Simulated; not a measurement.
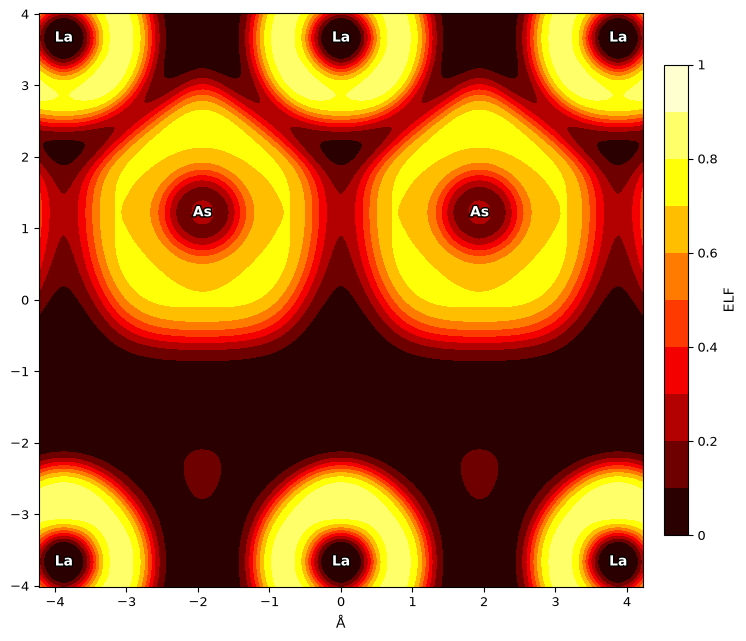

The picture shows: LaAs. ELF on the (110) plane of the conventional cell.

Space group P-6m2; started from the WC prototype, which need not be the ambient phase.

Method: DFT r2SCAN, scalar-relativistic, plane waves, PAW.

Core electrons are frozen (PAW), and the valence fields are smoothed inside the atomic spheres.

> Describe what can be read from this map.

The plane passes through La and As nuclei.
La–As (3.12 Å): the ELF peaks at about 0.70 in the valence shell of As, 1.1 Å from its nucleus, and drops to about 0.20 between the two atoms.
The features right at La lie inside the PAW spheres, where the map follows smoothed inner orbitals and isn't to be read closely.

> Which way does charge flow, and how much by Bader's partition?

Electrons move from La towards As. Bader charges: La +1.63 and As −1.63 e.

The r2SCAN single point behind this (2 atoms in its input) took 40 s on 2 threads of Arm Neoverse V2, with a peak memory of 0.6 GiB. The host was shared, and the program was a development build.
